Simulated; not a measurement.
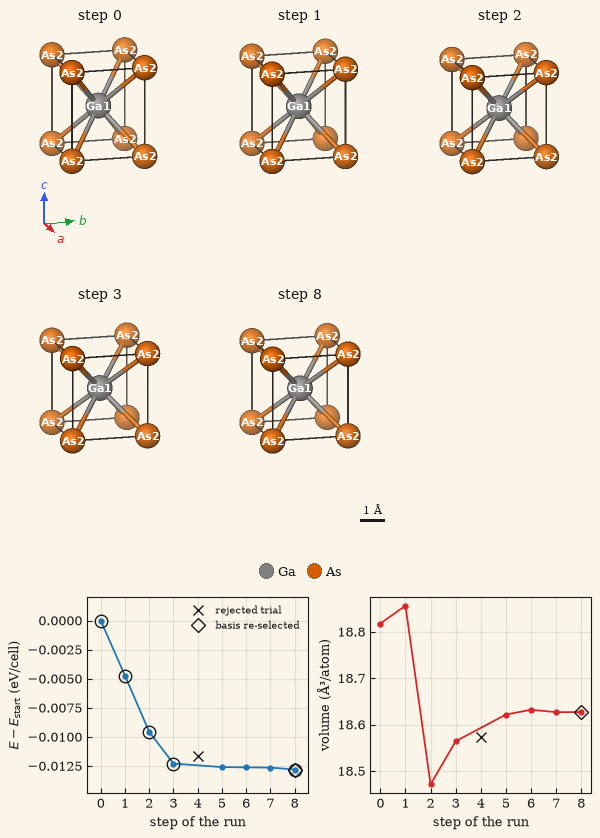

Frames of a relaxation of solid GaAs (built on the CuAu (L1_0)_123 type), marked on the history of the run. A ball-and-stick model of the cell of the calculation, seen slightly off an axis.

Case: CuAu (L1_0) type (P4/mmm, No. 123).

All numbers below come from DFT r2SCAN, scalar-relativistic, plane waves, PAW. Settings: plane-wave cutoff 500 eV; k-point mesh 18 × 18 × 14; occupations gaussian; smearing width 0.1 eV; no spin polarisation; cell and atoms relaxed; force threshold 0.01 eV/Å; at most 80 steps.

What happens along the run?

Answer. Over 6 accepted moves (8 points after the start) the energy falls by 12.8 meV per cell of the calculation. All forces vanish by symmetry, so only the cell relaxes. The pressure goes from 0.07 to 0.00 GPa. The line search rejected the trial step at point 4 of the run, counted from 0. At 1 point the geometry stayed and the basis and grid were re-selected for the new cell (energy shift of 0.2 meV per cell of the calculation at most each time). No atom moves by more than 0.005 Å relative to the cell. The drawn cell changes as follows: a = b 3.142 → 3.257 Å (+3.6 %), c 3.813 → 3.513 Å (−7.9 %); the volume changes by −1.0 %. Among the contacts that change: Ga1–As2 2.927 → 2.896 Å. The space group stays P4/mmm (No. 123). Cost: 6.1 min on 1 thread of Arm Neoverse V2, on a shared host, peak memory 0.73 GiB. Energy changes below include the shifts from bases selected anew. From step 0 to 1: volume +0.2 %, energy −4.7 meV per cell of the calculation. From step 1 to 2: volume −2.0 %, energy −4.8 meV per cell of the calculation. From step 2 to 3: volume +0.5 %, energy −2.7 meV per cell of the calculation. From step 3 to 8: volume +0.3 %, energy −0.5 meV per cell of the calculation.
